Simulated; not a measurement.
**Run report: B₃N, single-point calculation**

System: B₃N (R-3, 8 atoms in the cell).
Method: DFT PBE, scalar-relativistic, plane waves, PAW, spin-polarised.

The structure was made by swapping elements on the sites of another compound; it need not be a known phase. It belongs to a series of runs on one base structure; here: anti-ScCl3 type (R-3, No. 148). Figures and captions count atoms from 1; the log counts them from 0 in places.

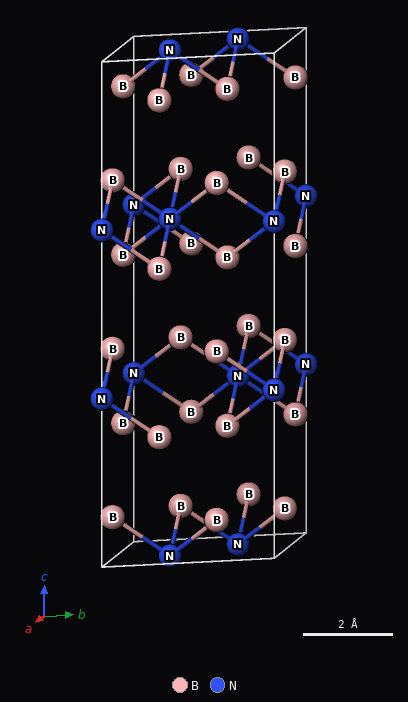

Figure 1. The structure as given in the input (ball-and-stick view of the cell 3 times as large as that of the calculation, set on its symmetry axes, seen slightly off an axis).

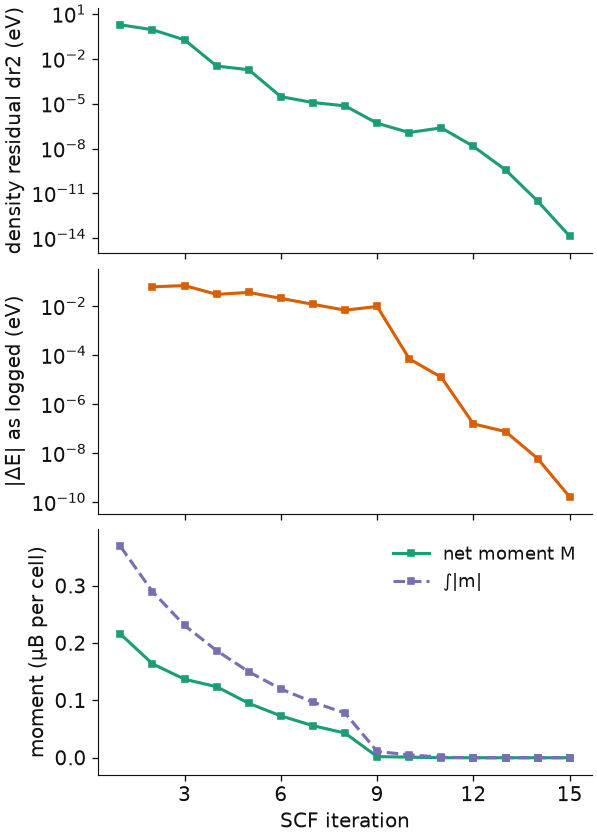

Figure 2. Convergence of the self-consistent field: density residual dr2, size of the energy change and magnetic moment against the SCF iteration. The residual comes down, with one marked jump up, by a factor of about 2, at step 11. The net moment goes from 0.2 to 0.0 μB per cell, and ∫|m| falls to zero.

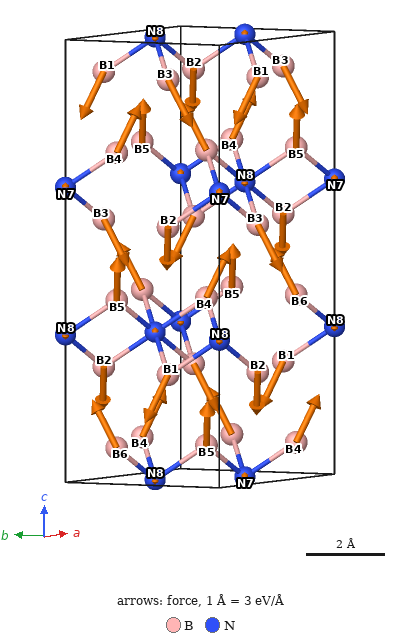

Figure 3. Forces on the atoms as orange arrows (ball-and-stick view of the cell 3 times as large as that of the calculation, set on its symmetry axes, seen at an oblique angle; atoms are numbered from 1 in the order of the input). The largest act on all 6 B atoms (4.25 eV/Å). The geometry is not a stationary point of this energy.

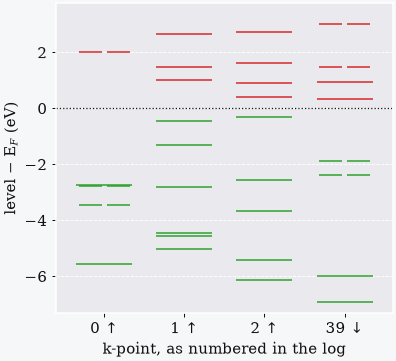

Figure 4. Kohn–Sham levels near the Fermi level (dotted) at the few k-points that the log prints; levels within 0.02 eV of each other stand side by side. The system is metallic on the full mesh.

The input and output of the run follow.

### Input
```yaml
crystal:
  lattice:
    - [2.06704119, 1.1934067875, 3.8379311225]
    - [-2.06704119, 1.1934067875, 3.8379311225]
    - [0.0, -2.386813575, 3.8379311225]
  atoms:
    - { symbol: B, position: [0.082, 0.4153, 0.7487] }
    - { symbol: B, position: [0.7487, 0.082, 0.4153] }
    - { symbol: B, position: [0.4153, 0.7487, 0.082] }
    - { symbol: B, position: [0.918, 0.5847, 0.2513] }
    - { symbol: B, position: [0.2513, 0.918, 0.5847] }
    - { symbol: B, position: [0.5847, 0.2513, 0.918] }
    - { symbol: "N", position: [0.3333, 0.3333, 0.3333], spin: 1.0 }
    - { symbol: "N", position: [0.6667, 0.6667, 0.6667], spin: 1.0 }
basis:
  ecutwfc: 420
kpoints:
  mp_grid: { grid: [6, 6, 6] }
hamiltonian:
  xc: pbe
scf:
  occupations: { method: gaussian, width: 0.1 }
  lower_state_search: "off"
output:
  forces: true
  stress: true
  eigenvalues: true
  populations: true
magnetization:
  spin_polarized: true
```

Launch command:
```bash
dft run input.yaml --threads 1 --pin off --max-ram 2560MiB --backend cpu --events-out ev --progress --plain --runs-dir out
```

### What the program printed
```
Engine: dft, x86_64-unknown-linux-gnu
Pseudopotentials: kind: paw
Pseudopotential: B, paw, valence charge 3, recommended cutoff 420 eV (normal), B.paw
Pseudopotential: N, paw, valence charge 5, recommended cutoff 420 eV (normal), N.paw
Functional definition: PBE
  parameter kappa = 0.804
  parameter beta = 0.06672455060314922
  exchange = pbe_x(kappa = kappa, mu = beta*pi^2/3)
  correlation = pbe_c(beta = beta)
Crystal: 8 atoms, lattice volume = 56.805 Å³
Basis set: ecut = 420 eV, 1123 PW (Γ), exchange–correlation on 64×64×64 points (8 copies of the dense FFT grid, shifted against one another)
Bands: 23, of which v1, the nominal top of the filled ones, is band 14 counted from 1 (13 counted from 0)
Symmetry: 6 space group operations
Space group: R-3 (ITA 148), of the structure as read, at distance tolerance 3.8e-5 Å
Magnetic group: BNS 148.17 (UNI 1247), of the structure as read, at distance tolerance 3.8e-5 Å
k-points: 40 of 216
Non-local potential: B, projectors of the file, l = 0: 2, l = 1: 2, l = 2: 1
Non-local potential: N, projectors of the file, l = 0: 2, l = 1: 2, l = 2: 1
PAW form: soft (Blöchl's): semilocal exchange-correlation on the pseudo side does not see the compensation charge
PAW one-centre angular grid: B, 110 points (default); XC on 64 Gauss nodes
PAW one-centre angular grid: N, 110 points (default); XC on 64 Gauss nodes
Initial density: superposition of atomic densities (chi_scale 0.1, normalization cell, long waves kept (reshape's long-wave potential 0.06 eV rms))
Starting moments: Σ|m| = 2 μB on 2 of 8 sites
Initial wavefunctions: pseudopotential atomic-orbital guess
Functional: x = pbe(κ = 0.804, μ = 0.2195149727645171), c = pbe(β = 0.06672455060314922)
SCF iter   1: F=—  HF=-1689.573374 eV  |F-HF|=—  |Δ(HF+E_count)|=         —  Δρ=6.03e-2 (↑3.57e-2 ↓6.03e-2)  dr2=1.90e0  dr2_m=7.74e-1  M=0.216 μB ∫|m|=0.369 μB  β_m=0.30  ethr=3.10e-3  ⟨swp⟩=4.4  Hψ=7581  notcnv=0
preconditioner: auto → Kerker (q_TF=auto, 2.425 Å⁻¹)  [metal: Δε(μ)=0.011 eV  Ē_g=12.687 eV  σ=0.100 eV  W_gap=0.06  n_scr=14 (ndim 8)  ℏωp=26.1 eV  f_vac=0.000  D(μ)=2.08/eV (n_scr^D=14)]
spin=Collinear: Kerker preconditioning applied to the charge; magnetization (m = ρ↑ − ρ↓) channel mixes plain (no charge-response kernel on spin).
SCF iter   2: F=—  HF=-1689.511204 eV  |F-HF|=—  |Δ(HF+E_count)|=   6.22e-2  Δρ=4.08e-2 (↑2.93e-2 ↓4.08e-2)  dr2=8.96e-1  dr2_m=4.37e-1  M=0.164 μB ∫|m|=0.290 μB  β_m=0.30  ethr=3.10e-3  ⟨swp⟩=1.8  Hψ=2749  notcnv=0  defer=51
SCF iter   3: F=—  HF=-1689.441454 eV  |F-HF|=—  |Δ(HF+E_count)|=   6.98e-2  Δρ=2.65e-2 (↑2.65e-2 ↓1.99e-2)  dr2=1.87e-1  dr2_m=2.49e-1  M=0.137 μB ∫|m|=0.231 μB  β_m=0.30  ethr=3.10e-3  ⟨swp⟩=2.5  Hψ=3166  notcnv=0  defer=51
SCF iter   4: F=—  HF=-1689.472128 eV  |F-HF|=—  |Δ(HF+E_count)|=   3.07e-2  Δρ=1.65e-2 (↑1.65e-2 ↓1.65e-2)  dr2=3.33e-3  dr2_m=1.40e-1  M=0.124 μB ∫|m|=0.187 μB  β_m=0.30  ethr=6.69e-4  ⟨swp⟩=2.1  Hψ=2772  notcnv=0  defer=228
SCF iter   5: F=—  HF=-1689.508861 eV  |F-HF|=—  |Δ(HF+E_count)|=   3.67e-2  Δρ=1.27e-2 (↑1.24e-2 ↓1.27e-2)  dr2=1.89e-3  dr2_m=8.12e-2  M=0.095 μB ∫|m|=0.150 μB  β_m=0.30  ethr=1.19e-5  ⟨swp⟩=2.4  Hψ=3321  notcnv=0  defer=215
SCF iter   6: F=—  HF=-1689.529820 eV  |F-HF|=—  |Δ(HF+E_count)|=   2.10e-2  Δρ=9.54e-3 (↑9.54e-3 ↓9.50e-3)  dr2=2.96e-5  dr2_m=4.72e-2  M=0.073 μB ∫|m|=0.120 μB  β_m=0.30  ethr=6.76e-6  ⟨swp⟩=2.0  Hψ=2744  notcnv=0  defer=215
SCF iter   7: F=—  HF=-1689.541865 eV  |F-HF|=—  |Δ(HF+E_count)|=   1.20e-2  Δρ=7.29e-3 (↑7.26e-3 ↓7.29e-3)  dr2=1.21e-5  dr2_m=2.76e-2  M=0.056 μB ∫|m|=0.097 μB  β_m=0.30  ethr=1.06e-7  ⟨swp⟩=3.4  Hψ=3570  notcnv=0  defer=215
Mixer restart at iter 7: flushing history
spin-set hold released at iteration 7 (site moments contracting): the magnetisation degrees of freedom join the quasi-Newton model from the next iteration; the mixer history was flushed
SCF iter   8: F=—  HF=-1689.548809 eV  |F-HF|=—  |Δ(HF+E_count)|=   6.94e-3  Δρ=5.58e-3 (↑5.56e-3 ↓5.58e-3)  dr2=7.23e-6  dr2_m=1.62e-2  M=0.043 μB ∫|m|=0.078 μB  β_m=0.65  ethr=4.33e-8  ⟨swp⟩=3.1  Hψ=3541  notcnv=0  defer=215
SCF iter   9: F=—  HF=-1689.558592 eV  |F-HF|=—  |Δ(HF+E_count)|=   9.78e-3  Δρ=2.90e-4 (↑2.90e-4 ↓2.77e-4)  dr2=4.97e-7  dr2_m=4.17e-5  M=0.002 μB ∫|m|=0.011 μB  β_m=0.82  ethr=2.58e-8  ⟨swp⟩=3.4  Hψ=4153  notcnv=0  defer=215
SCF iter  10: F=—  HF=-1689.558664 eV  |F-HF|=—  |Δ(HF+E_count)|=   7.16e-5  Δρ=1.12e-4 (↑1.01e-4 ↓1.12e-4)  dr2=1.19e-7  dr2_m=5.85e-6  M=0.001 μB ∫|m|=0.005 μB  β_m=0.91  ethr=1.77e-9  ⟨swp⟩=3.0  Hψ=3768  notcnv=0  defer=215
SCF iter  11: F=—  HF=-1689.558676 eV  |F-HF|=—  |Δ(HF+E_count)|=   1.25e-5  Δρ=1.93e-5 (↑1.93e-5 ↓1.61e-5)  dr2=2.45e-7  dr2_m=9.54e-8  M=0.000 μB ∫|m|=0.001 μB  β_m=0.89  ethr=3.57e-10  ⟨swp⟩=10.3  Hψ=9644  notcnv=0
iter 12 did not close the SCF: its close was put off for a magnetic moment that had not settled (scf_convergence_deferred on its scf_iter line)
SCF iter  12: F=-1689.558677 eV  HF=-1689.558676 eV  |F-HF|=3.77e-8  |Δ(HF+E_count)|=   1.57e-7  Δρ=7.74e-6 (↑7.74e-6 ↓7.63e-6)  dr2=1.40e-8  dr2_m=2.67e-8  M=0.000 μB ∫|m|=0.000 μB  β_m=0.94  ethr=3.57e-10  ⟨swp⟩=2.0  Hψ=6028  notcnv=0
iter 13 did not close the SCF: its close was put off for a magnetic moment that had not settled (scf_convergence_deferred on its scf_iter line)
SCF iter  13: F=-1689.558677 eV  HF=-1689.558677 eV  |F-HF|=3.20e-9  |Δ(HF+E_count)|=   7.64e-8  Δρ=2.01e-6 (↑2.01e-6 ↓1.95e-6)  dr2=3.78e-10  dr2_m=1.94e-9  M=0.000 μB ∫|m|=0.000 μB  β_m=0.97  ethr=5.01e-11  ⟨swp⟩=1.8  Hψ=5189  notcnv=0
iter 14 did not close the SCF: its close was put off for a magnetic moment that had not settled (scf_convergence_deferred on its scf_iter line)
SCF iter  14: F=-1689.558677 eV  HF=-1689.558677 eV  |F-HF|=8.62e-11  |Δ(HF+E_count)|=   6.04e-9  Δρ=3.25e-7 (↑3.25e-7 ↓3.12e-7)  dr2=3.10e-12  dr2_m=5.19e-11  M=0.000 μB ∫|m|=0.000 μB  β_m=0.99  ethr=1.35e-12  ⟨swp⟩=1.4  Hψ=5644  notcnv=0
SCF iter  15: F=-1689.558677 eV  HF=-1689.558677 eV  |F-HF|=3.18e-12  |Δ(HF+E_count)|=  1.63e-10  Δρ=5.88e-8 (↑5.88e-8 ↓5.81e-8)  dr2=1.38e-14  dr2_m=1.78e-12  M=0.000 μB ∫|m|=0.000 μB  ethr=1.00e-12  ⟨swp⟩=1.1  Hψ=4848  notcnv=0
WARN: the starting moments were not kept: the SCF closed with an absolute magnetisation of 4.2e-6 μB, where they sum to 2 μB in size (2 sites). That is at most 0.1 of that sum. Measured as dr2_m measures the in/out step, that magnetisation stands 1.5e-12 eV from none, at or under the dr2_threshold of 1.0e-7 eV: it is no larger than a step whose dr2_m would equal this threshold. The system may hold no moment; this SCF shows only that its start led to no more than that. To try another start: raise the starting moments (crystal.atoms[].spin, magnetization.per_species, magnetization.initial_magnetization, or on a non-collinear deck that types none of these the spinor_matrix: blocks that start its atoms; where the total moment is fixed, keep their sum and leave initial_magnetization as it is; typed ones take the place of any that the run laid by itself, positive ones on a crystal's lanthanoids without a Hubbard term where scf.initial_density.shell_occupations: [] is typed) or, if the notice of its spin-set hold's release reads "site moments contracting" or "site moments show no strong build", lengthen the hold (scf.mixing.spin_hold: { on: { confirm: 4 } }). Each may lead to a state that holds a moment. A second SCF, from the converged charge density, with the starting moments and any scf.initial_density.shell_occupations laid on it anew, would have followed, and was not run: the deck does not ask for one (magnetization.retry_lost_moments is false, the default). To let it run, set magnetization.retry_lost_moments: true and run the deck again, where that key's refused combinations let it; where memory then withholds it, that run's warning says so.
SCF 1 converged in 15 iterations: F = -1689.558677 eV  dr2 = 1.38e-14
  greatest PAW one-centre occupation: 0.795 electrons in one spin orbital (limit 2), on the N atom at site 7 (counted from 0), in its partial waves of l = 0
SCF converged after 15 iterations
Magnetization: 0.0000 μB (14.0000 up, 14.0000 down)
Absolute magnetization: 0.0000 μB (∫|ρ↑−ρ↓|, with the PAW one-centre terms)
Spin contamination: 0.0000 ħ² per cell (⟨S²⟩ above its minimum at these occupations)
Per-site moments (μB) at R_I (Å): [(2.9386856565011616e-7, 0.6889871923433606), (2.9386856563611693e-7, 0.6889871923433606), (2.938685656281767e-7, 0.6889871923433605), (2.938685656384983e-7, 0.6889871923433601), (2.9386856563580295e-7, 0.6889871923433603), (2.9386856562459755e-7, 0.6889871923433601), (-3.053791205270919e-9, 0.6889871923433601), (-3.053791200069374e-9, 0.6889871923433605)]
Free energy (F): -1689.558677 eV
Harris-Foulkes:  -1689.558677 eV  (|F-HF|=3.18e-12)
Internal energy: -1689.546336 eV  (E = F + TS)
E sigma→0 (E₀):  -1689.552506 eV
Entropy (-TS):   -0.012341 eV (-1.543 meV/atom)
Fermi energy:    12.022471 eV
--- Per-component energies (eV) ---
  E_band       = 69.112445
  E_kinetic    = 531.817818
  E_local      = -565.964576  (includes V_loc(G=0)·N_el)
  E_nonlocal   = 163.031864
  E_hartree    = 182.991466
  E_xc         = -305.791635
  E_vxc        = -372.953450  (∫ρ·V_xc dr)
  E_paw        = -724.414568  (= ΣΔE_a)
  E_vpaw       = -52.802325  (= ΣTr[D̂ρ^β])
  E_aug_tail   = 0.000183  (compensation charges beyond the density's cutoff)
  E_ewald      = -971.216888
  E_smearing   = -0.012341  (= −TS)
  E_closure    = -0.000000  (closes the sum)
  Σ components = -1689.558677   (vs F -1689.558677, Δ=0.00e0)
--- Forces (eV/Å), atoms counted from 1 ---
  atom   1  B      1.42022054    -1.60743216     3.66604779
  atom   2  B      0.68196681     2.03366315     3.66604779
  atom   3  B     -2.10218736    -0.42623099     3.66604779
  atom   4  B     -1.42022054     1.60743216    -3.66604779
  atom   5  B     -0.68196681    -2.03366315    -3.66604779
  atom   6  B      2.10218736     0.42623099    -3.66604779
  atom   7  N      0.00000000     0.00000000    -0.37515328
  atom   8  N     -0.00000000    -0.00000000     0.37515328
  max |Σ_I F_I| component: 4.44e-16 eV/Å
--- Stress (GPa, compression-positive) ---
       -1.906396      -0.000000       0.000000
        0.000000      -1.906396      -0.000000
       -0.000000      -0.000000     -24.843820
  P = ⅓ Tr σ = -9.5522 GPa (-95.522 kbar)
--- Band table (eV; the first three rows and the last of 80) ---
  k-point 0 ↑: bands = ["-11.2558", "-6.5639", "-0.8406", "-0.8406", "-0.0119", "1.4689", "2.3717", "2.4739", "2.4739", "6.4702", "8.5517", "8.5517", "9.2375", "9.2375", "9.2664", "14.0291", "14.0291", "16.6473", "16.7924", "16.7924", "17.0132", "17.0132", "17.2293"]
  k-point 1 ↑: bands = ["-11.0628", "-7.0463", "-1.0944", "-0.6502", "-0.0878", "1.5190", "1.9815", "2.8813", "3.0773", "6.9949", "7.4753", "7.5553", "9.2109", "10.7074", "11.5633", "13.0193", "13.5100", "14.6820", "16.4593", "16.7467", "17.0523", "17.4181", "17.9573"]
  k-point 2 ↑: bands = ["-10.5322", "-8.0544", "-1.4808", "-0.8689", "0.0551", "1.2293", "2.5671", "3.7579", "4.1579", "5.8798", "6.6023", "8.3390", "9.4771", "11.7119", "12.4231", "12.9260", "13.6420", "14.7429", "15.9944", "16.5947", "17.0909", "17.7327", "17.9974"]
  k-point 39 ↓: bands = ["-11.0529", "-6.6385", "-2.6518", "-0.9309", "-0.9309", "2.3414", "2.3414", "2.7938", "5.0959", "6.0458", "9.6369", "9.6369", "10.1274", "10.1274", "12.3404", "12.9686", "13.5015", "13.5015", "15.0256", "15.0256", "15.8172", "15.8172", "15.8247"]
--- Löwdin populations: 8 sites ---
  site symbol       q [e]    m [muB]
     0      B      2.8821     0.0000
     1      B      2.8821     0.0000
     2      B      2.8821     0.0000
     3      B      2.8821     0.0000
     4      B      2.8821     0.0000
     5      B      2.8821     0.0000
     6      N      5.2730    -0.0000
     7      N      5.2730    -0.0000
  spilling = 0.005760 (of n_electrons = 28.000000)
```

### File populations.tsv
```
# site	symbol	l	j	q_up	q_dn
# orbitals = lowdin
# n_electrons = 28.000000
# spilling = 0.005760
0	B	0_2S	-	0.434622	0.434622
0	B	1_2P	-	1.006445	1.006445
1	B	0_2S	-	0.434622	0.434622
1	B	1_2P	-	1.006445	1.006445
2	B	0_2S	-	0.434622	0.434622
2	B	1_2P	-	1.006445	1.006445
3	B	0_2S	-	0.434622	0.434622
3	B	1_2P	-	1.006445	1.006445
4	B	0_2S	-	0.434622	0.434622
4	B	1_2P	-	1.006445	1.006445
5	B	0_2S	-	0.434622	0.434622
5	B	1_2P	-	1.006445	1.006445
6	N	0_2S	-	0.636549	0.636549
6	N	1_2P	-	1.999933	1.999933
7	N	0_2S	-	0.636549	0.636549
7	N	1_2P	-	1.999933	1.999933
```

### Key numbers

```tsv
quantity	value
outcome	converged
space group (tolerance 0.01 Å)	R-3 (148)
electrons treated	28
free energy	−1689.5587 eV
Fermi energy	12.022 eV
gap on the k-point mesh	none (metallic)
net moment of the cell	0.00 μB
integrated absolute moment	0.00 μB
pressure	−9.55 GPa
largest force (length of the vector)	4.247 eV/Å
hardware	1 thread of Intel Xeon @ 2.50GHz (Skylake/Cascade Lake), 256 GiB of memory available, shared host
wall time	15 s
peak memory	0.42 GiB
```

### Remarks

Warnings of the run: starting moments were lost or changed.
